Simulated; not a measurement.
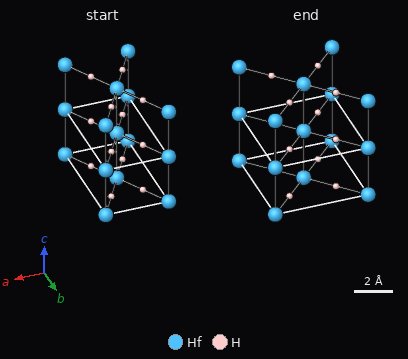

The structure of crystalline HfH$_{2}$ (a generated structure, set up in Cmmm) (coarse preliminary run) before (left) and after (right) a relaxation, at one scale.

A ball-and-stick model of the conventional cell (2 times the calculation's cell), repeated 1 × 1 × 2 with one cell outlined, seen from a free direction. Lengths and directions refer to the drawn axes.

These are results of DFT PBE, scalar-relativistic, plane waves, PAW, not measurements.

The input:
```yaml
crystal:
  lattice:
    - [1.80506976, -3.07861378, 0.0]
    - [1.80506976, 3.07861378, 0.0]
    - [0.0, 0.0, 2.90632192]
  atoms:
    - { symbol: Hf, position: [0.0, 0.0, 0.0] }
    - { symbol: H, position: [0.0, 0.5, 0.0] }
    - { symbol: H, position: [0.5, 0.0, 0.0] }
basis:
  ecutwfc: 420
kpoints:
  mp_grid: { grid: [6, 6, 6] }
hamiltonian:
  xc: pbe
scf:
  occupations: { method: gaussian, width: 0.1 }
  lower_state_search: "off"
output:
  forces: true
  stress: true
  eigenvalues: true
relax:
  adjacent_minimum: "off"
  f_tol: 0.04
  max_steps: 70
  cell: { stress_tol: 0.4 }
```

Launched with:
```bash
dft run input.yaml --threads 1 --pin off --max-ram 2560MiB --backend cpu --events-out ev --progress --plain --runs-dir out
```

Summarise the run.

The energy falls by 149 meV per atom in 13 accepted moves (16 points after the start). All forces vanish by symmetry, so only the cell relaxes. Pressure: 16.43 GPa at the start and 0.01 GPa at the end. At 3 points the geometry stayed and the basis and grid were re-selected for the new cell (energy shift of 11.6 meV per atom at most each time). No atom moves by more than 0.005 Å relative to the cell. Cell: a 3.610 → 5.325 Å (+47.5 %), b 6.157 → 5.463 Å (−11.3 %), c 2.906 → 3.037 Å (+4.5 %). Volume +36.8 %. Among the contacts that change: Hf1–Hf1 2.906 → 3.037 Å, Hf1–H2 1.784 → 1.907 Å. Bond angles that change, for instance: H2–Hf1–H3 119.2° → 91.5°, H2–Hf1–H3 60.8° → 88.5°. The space group stays Cmmm (No. 65). The run took 35 s on 1 thread of Arm Neoverse V2 (shared host), peak memory 0.34 GiB.
